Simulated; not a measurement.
Band-structure calculation, with input and output: MgS

The run: band-structure calculation of MgS (2 atoms in the cell). Method and program: DFT, PBE, plane waves, PAW, no spin polarisation.

The structure was built on a prototype by a generator. The geometry comes from this level: r2SCAN (a point of a series of strains). It belongs to a series of runs on one base structure; here: shear_xy strain -5.9%. Figures and captions count atoms from 1; the log counts them from 0 in places.

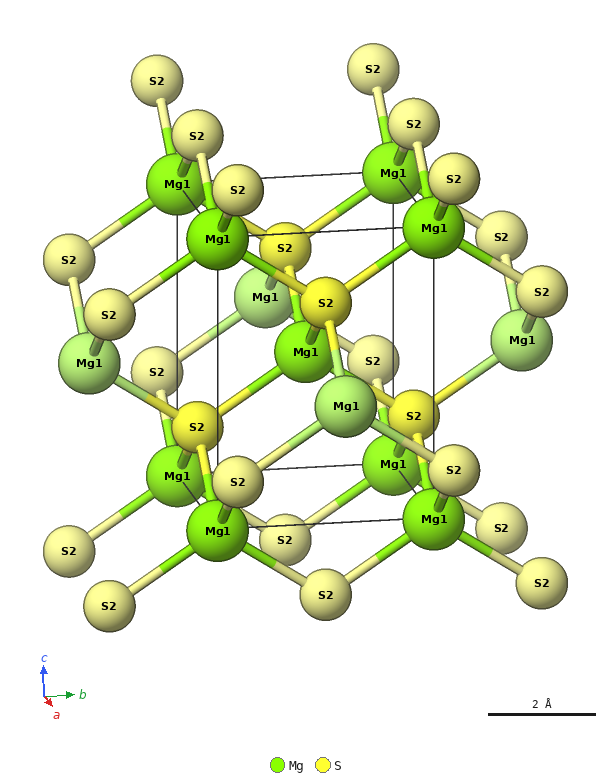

Fig. 1: The input geometry (ball-and-stick view of the cell 2 times as large as that of the calculation, set on its symmetry axes, seen slightly off an axis; neighbours outside the cell are drawn fainter; atoms are numbered from 1 in the order of the input).

The input
```yaml
crystal:
  lattice:
    - [-0.0829446914, 2.8308768389, 2.8308768389]
    - [2.8308768389, -0.0829446914, 2.8308768389]
    - [2.7479321476, 2.7479321476, 0.0]
  atoms:
    - { symbol: Mg, position: [-0.0054400956, -0.0054400956, 0.0054400956] }
    - { symbol: S, position: [0.2554400956, 0.2554400956, 0.2445599044] }
kpoints:
  mp_grid: { grid: [8, 8, 8] }
  band_path:
    path:
      - [0.0, 0.0, 0.0]
      - [-0.5, -0.5, 0.0]
      - [-0.375, -0.375, 0.25]
      - [-0.375, 0.0, 0.375]
      - [0.0, 0.0, 0.5]
      - [-0.5, -0.25, 0.25]
    npoints: 1
hamiltonian:
  xc: pbe
scf:
  occupations: { method: fermi_dirac, width: 0.02 }
  n_extra_bands: 4
output:
  forces: true
  stress: true
  eigenvalues: true
  write_density: true
  write_potential: true
  elf: true
  volumetric_format: npy
```

Launch command:
```bash
dft run input.yaml --threads 4 --pin off --max-ram 3686MiB --backend cpu --events-out ev --progress --plain --runs-dir out
```

What the program printed
```
scf.n_extra_bands = 4 over 8 filled bands (N_el = 16.0): the run solves 12 bands
Engine: dft, aarch64-unknown-linux-gnu
Pseudopotentials: kind: paw
Pseudopotential: Mg, paw, valence charge 10, recommended cutoff 420 eV (normal), Mg.paw
Pseudopotential: S, paw, valence charge 6, recommended cutoff 420 eV (normal), S.paw
Functional definition: PBE
  parameter kappa = 0.804
  parameter beta = 0.06672455060314922
  exchange = pbe_x(kappa = kappa, mu = beta*pi^2/3)
  correlation = pbe_c(beta = beta)
Crystal: 2 atoms, lattice volume = 45.334 Å³
Basis set: ecut = 420 eV, 889 PW (Γ), exchange–correlation on 54×54×54 points (8 copies of the dense FFT grid, shifted against one another)
Bands: 12, of which v1, the nominal top of the filled ones, is band 8 counted from 1 (7 counted from 0)
Symmetry: 4 space group operations
Space group: Imm2 (ITA 44), of the structure as read, at distance tolerance 3.6e-5 Å
k-points: 95 of 512 (time reversal used)
Non-local potential: Mg, projectors of the file, l = 0: 3, l = 1: 2, l = 2: 1
Non-local potential: S, projectors of the file, l = 0: 2, l = 1: 2, l = 2: 2
PAW form: soft (Blöchl's): semilocal exchange-correlation on the pseudo side does not see the compensation charge
PAW one-centre angular grid: Mg, 110 points (default); XC on 64 Gauss nodes
PAW one-centre angular grid: S, 110 points (default); XC on 64 Gauss nodes
Initial density: superposition of atomic densities (neutral atoms: chi_scale 0, normalization atom), corrected by the library's trained network
Initial wavefunctions: pseudopotential atomic-orbital guess
Functional: x = pbe(κ = 0.804, μ = 0.2195149727645171), c = pbe(β = 0.06672455060314922)
SCF iter   1: F=—  HF=-2828.703919 eV  |F-HF|=—  |Δ(HF+E_count)|=         —  Δρ=5.65e-4  dr2=1.54e-4  ethr=1.77e-3  ⟨swp⟩=7.1  Hψ=7584  notcnv=0
preconditioner: auto → none  [insulator: Δε(μ)=3.241 eV  Ē_g=11.130 eV  σ=0.020 eV  W_gap=1.00  n_scr=14 (ndim 8)  ℏωp=15.6 eV  f_vac=0.019  D(μ)=0.00/eV (n_scr^D=0)  ε∞_Penn≈3.0]
SCF iter   2: F=—  HF=-2828.703280 eV  |F-HF|=—  |Δ(HF+E_count)|=   6.40e-4  Δρ=3.07e-4  dr2=5.13e-5  ethr=9.60e-7  ⟨swp⟩=2.9  Hψ=2855  notcnv=0
SCF iter   3: F=—  HF=-2828.703293 eV  |F-HF|=—  |Δ(HF+E_count)|=   1.28e-5  Δρ=1.39e-4  dr2=5.75e-6  ethr=3.21e-7  ⟨swp⟩=2.0  Hψ=1431  notcnv=0
SCF iter   4: F=—  HF=-2828.703305 eV  |F-HF|=—  |Δ(HF+E_count)|=   1.28e-5  Δρ=3.79e-5  dr2=4.83e-7  ethr=3.60e-8  ⟨swp⟩=2.5  Hψ=1664  notcnv=0
iter 5 did not close the SCF: its close was put off for the readings that it lacked (scf_convergence_deferred on its scf_iter line)
SCF iter   5: F=-2828.703308 eV  HF=-2828.703308 eV  |F-HF|=2.01e-8  |Δ(HF+E_count)|=   2.53e-6  Δρ=1.15e-5  dr2=6.81e-8  ethr=3.02e-9  ⟨swp⟩=3.0  Hψ=1809  notcnv=0
SCF iter   6: F=-2828.703308 eV  HF=-2828.703308 eV  |F-HF|=1.68e-9  |Δ(HF+E_count)|=   1.47e-9  Δρ=2.58e-6  dr2=2.98e-9  ethr=4.25e-10  ⟨swp⟩=6.0  Hψ=6079  notcnv=0
SCF 1 converged in 6 iterations: F = -2828.703308 eV  dr2 = 2.98e-9
  greatest PAW one-centre occupation: 1.000 electrons in one spin orbital (limit 2), on the Mg atom at site 0 (counted from 0), in its partial waves of l = 0
NSCF: frozen V_eff on 6 k-points
SCF converged after 6 iterations
Free energy (F): -2828.703308 eV
Harris-Foulkes:  -2828.703308 eV  (|F-HF|=1.68e-9)
Internal energy: -2828.703308 eV  (E = F + TS)
E sigma→0 (E₀):  -2828.703308 eV
Fermi energy:    4.954430 eV
--- Per-component energies (eV) ---
  E_band       = -369.728218
  E_kinetic    = 184.094682
  E_local      = -1883.014257  (includes V_loc(G=0)·N_el)
  E_nonlocal   = 123.594950
  E_hartree    = 682.292289
  E_xc         = -127.092695
  E_vxc        = -126.095605  (∫ρ·V_xc dr)
  E_paw        = -892.745775  (= ΣΔE_a)
  E_vpaw       = -32.892183  (= ΣTr[D̂ρ^β])
  E_aug_tail   = -0.000001  (compensation charges beyond the density's cutoff)
  E_ewald      = -915.832501
  E_smearing   = -0.000000  (= −TS)
  E_closure    = -0.000000  (closes the sum)
  Σ components = -2828.703308   (vs F -2828.703308, Δ=0.00e0)
--- Forces (eV/Å), atoms counted from 1 ---
  atom   1  Mg     0.00000000     0.00000000    -0.01222848
  atom   2  S     -0.00000000    -0.00000000     0.01223515
  max |Σ_I F_I| component: 6.67e-6 eV/Å
--- Stress (GPa, compression-positive) ---
        1.096357       1.782159       0.000000
        1.782159       1.096357       0.000000
        0.000000       0.000000       0.976845
  P = ⅓ Tr σ = 1.0565 GPa (10.565 kbar)
--- Band table (eV; the first three rows and the last of 95) ---
  k-point 0: bands = ["-70.6371", "-37.3946", "-37.3913", "-37.3883", "-8.1234", "2.9893", "3.1363", "3.3282", "6.5742", "10.7090", "11.1176", "11.4752"]
  k-point 1: bands = ["-70.6371", "-37.3949", "-37.3914", "-37.3884", "-8.0295", "2.5632", "2.9373", "3.1406", "7.2188", "10.9115", "11.1011", "11.4390"]
  k-point 2: bands = ["-70.6370", "-37.3958", "-37.3918", "-37.3885", "-7.7860", "1.3807", "2.8210", "2.9836", "8.0235", "11.0152", "11.0735", "11.3904"]
  k-point 94: bands = ["-70.6370", "-37.3955", "-37.3938", "-37.3894", "-7.2175", "0.3328", "1.8821", "2.3818", "6.9613", "8.8651", "14.2998", "15.3443"]
```

File bands.tsv
```
# k_distance	band_0	band_1	band_2	band_3	band_4	band_5	band_6	band_7	band_8	band_9	band_10	band_11
# fermi_ev = 4.954430
# lock_threshold_ev = 1e-6
# [0, 0, 0] at k_distance = 0.000000
# [-0.5, -0.5, 0] at k_distance = 1.109760
# [-0.375, -0.375, 0.25] at k_distance = 1.513962
# [-0.375, 0, 0.375] at k_distance = 2.180863
# [0, 0, 0.5] at k_distance = 2.847763
# [-0.5, -0.25, 0.25] at k_distance = 3.632988
# levels_relative_to = fermi_ev
# free_energy_ev = -2828.703308
# largest_residual_norms_ev = 3.175e-4 6.581e-4 5.906e-4 6.418e-4 2.187e-3 6.734e-4 1.291e-3 6.086e-4 1.399e-3 9.110e-4 1.089e-3 7.968e-4
0.000000	-75.591514	-42.349005	-42.345718	-42.342753	-13.077832	-1.965109	-1.818130	-1.626216	1.619762	5.754615	6.163131	6.520734
1.109760	-75.591406	-42.349891	-42.348251	-42.343791	-12.171904	-4.621582	-3.072366	-2.572671	2.006860	3.910625	9.345352	10.389902
1.513962	-75.591399	-42.350737	-42.347746	-42.343582	-12.158704	-4.258629	-3.576238	-2.822969	2.823114	5.466198	7.689011	8.129706
2.180863	-75.591402	-42.351127	-42.346849	-42.343987	-12.176868	-4.283922	-3.674404	-2.614629	3.016901	5.148767	7.640149	8.371676
2.847763	-75.591415	-42.351548	-42.346570	-42.343159	-12.342694	-4.878692	-2.279374	-2.159249	3.178998	5.515165	5.800543	6.800116
3.632988	-75.591402	-42.350637	-42.347444	-42.343926	-12.158612	-4.101907	-3.637820	-3.114357	3.674839	6.056451	6.310137	6.906002
```

File rho_z.tsv
```
# z_ang	rho[e/angstrom^3]
# format = dft-planar-average/11
# lattice	-0.082944691	2.830876839	2.830876839
# lattice	2.830876839	-0.082944691	2.830876839
# lattice	2.747932148	2.747932148	0.000000000
# sites	2
# site	12	0.000000000	0.000000000	-0.030800481
# site	16	1.373966074	1.373966074	1.446238901
0.000000	1.078547e0
0.143932	1.052421e0
0.287864	8.756138e-1
0.431796	6.501880e-1
0.575728	4.708714e-1
0.719660	3.702349e-1
0.863592	3.267240e-1
1.007524	3.080883e-1
1.151456	2.968103e-1
1.295388	2.854524e-1
1.439320	2.683005e-1
1.583252	2.423294e-1
1.727184	2.091704e-1
1.871115	1.734963e-1
2.015047	1.402382e-1
2.158979	1.124537e-1
2.302911	9.094474e-2
2.446843	7.529197e-2
2.590775	6.480474e-2
2.734707	5.934858e-2
2.878639	5.973044e-2
3.022571	6.921807e-2
3.166503	1.024082e-1
3.310435	1.939662e-1
3.454367	3.800382e-1
3.598299	6.505076e-1
3.742231	9.221638e-1
```

File v_z.tsv
```
# z_ang	v_es[eV]	v_tot[eV]
# format = dft-planar-average/11
# xc	pbe
# density_cutoff_ev	1680
# datasets	Mg=:simpson_from_first_knot:soft	S=:simpson_from_first_knot:soft
# lattice	-0.082944691	2.830876839	2.830876839
# lattice	2.830876839	-0.082944691	2.830876839
# lattice	2.747932148	2.747932148	0.000000000
# sites	2
# site	12	0.000000000	0.000000000	-0.030800481
# site	16	1.373966074	1.373966074	1.446238901
0.000000	-2.704900e0	-1.229420e1
0.143932	-3.517686e0	-1.352527e1
0.287864	-3.874263e0	-1.416233e1
0.431796	-3.668039e0	-1.415037e1
0.575728	-2.985197e0	-1.358745e1
0.719660	-2.097458e0	-1.270215e1
0.863592	-1.254503e0	-1.174874e1
1.007524	-5.219715e-1	-1.080102e1
1.151456	1.943839e-1	-9.763598e0
1.295388	1.032253e0	-8.519440e0
1.439320	2.098058e0	-7.009491e0
1.583252	3.419689e0	-5.247786e0
1.727184	4.858770e0	-3.357078e0
1.871115	6.130960e0	-1.611704e0
2.015047	7.006995e0	-2.649724e-1
2.158979	7.459506e0	6.313099e-1
2.302911	7.601021e0	1.149361e0
2.446843	7.509982e0	1.353274e0
2.590775	7.223690e0	1.260339e0
2.734707	6.777263e0	8.763474e-1
2.878639	6.192065e0	2.689598e-1
3.022571	5.419768e0	-6.562818e-1
3.166503	4.365929e0	-2.123436e0
3.310435	2.997739e0	-4.100875e0
3.454367	1.416791e0	-6.351372e0
3.598299	-1.713482e-1	-8.613344e0
3.742231	-1.570224e0	-1.062913e1
```

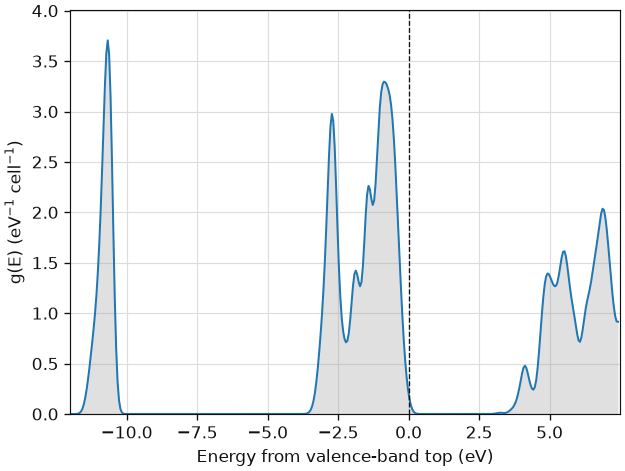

Fig. 2: Density of states (the curve is built from the levels of the k mesh with Gaussians 0.3 eV wide, which also blur the band edges), with energies from the valence-band top. There is a gap of 3.25 eV on the k-point mesh. Small ripples come from the finite k-point mesh.

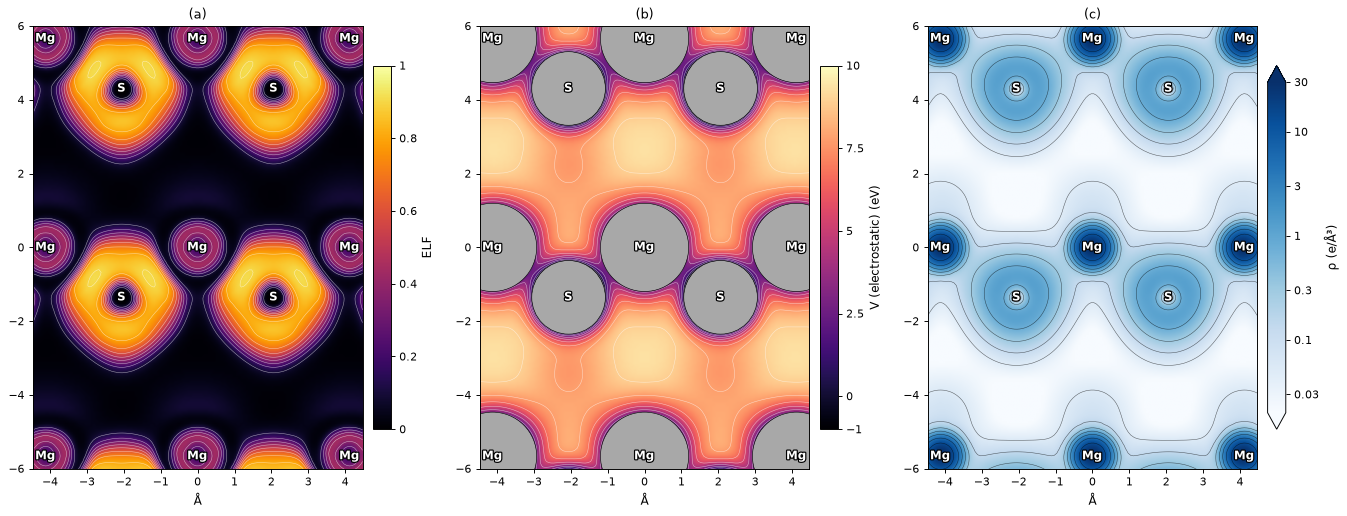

Fig. 3: (a) ELF; (b) electrostatic potential energy of an electron; (c) valence electron density on the (100) plane of the conventional cell. Grey discs, where drawn, cover atomic cores. The plane passes through Mg and S nuclei. Mg–S (2.47 Å): ρ is about 0.36 e/Å³ halfway; the ELF is about 0.80 at the midpoint. Away from the nuclei the density in this plane falls to 0.01 e/Å³ at its lowest. Outside the cores the potential energy rises away from the atoms and is highest about 2.3 Å from the nearest atoms; outside the discs it spans about 9 eV, and its zero is arbitrary. The fields are those of the smooth PAW valence density.

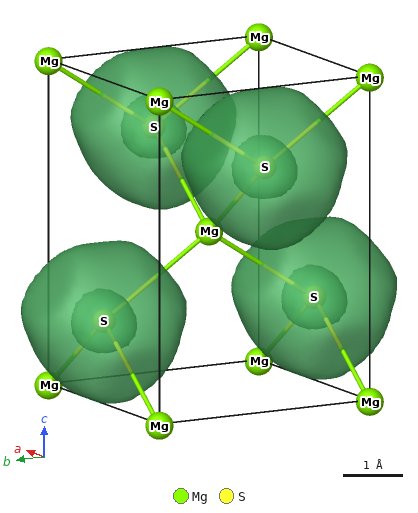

Fig. 4: Isosurface of the ELF at 0.7 (green), seen at an oblique angle. Core shells and regions of very low density are left out. Sticks mark near contacts. The outline is the cell set on symmetry axes. Profiles from the grid: Mg–S (2.44 Å): the ELF is about 0.80 at the midpoint.

Results in brief

```tsv
quantity	value
outcome	converged
space group (tolerance 0.01 Å)	Imm2 (44)
electrons treated	16
free energy	−2828.7033 eV
Fermi energy	4.954 eV
gap on the k-point mesh	3.25 eV
pressure	1.06 GPa
largest force (length of the vector)	0.012 eV/Å
hardware	4 threads of Arm Neoverse N1, 16 GiB of memory available, shared host
wall time	2.9 s (CPU time 10 s)
peak memory	0.36 GiB
```
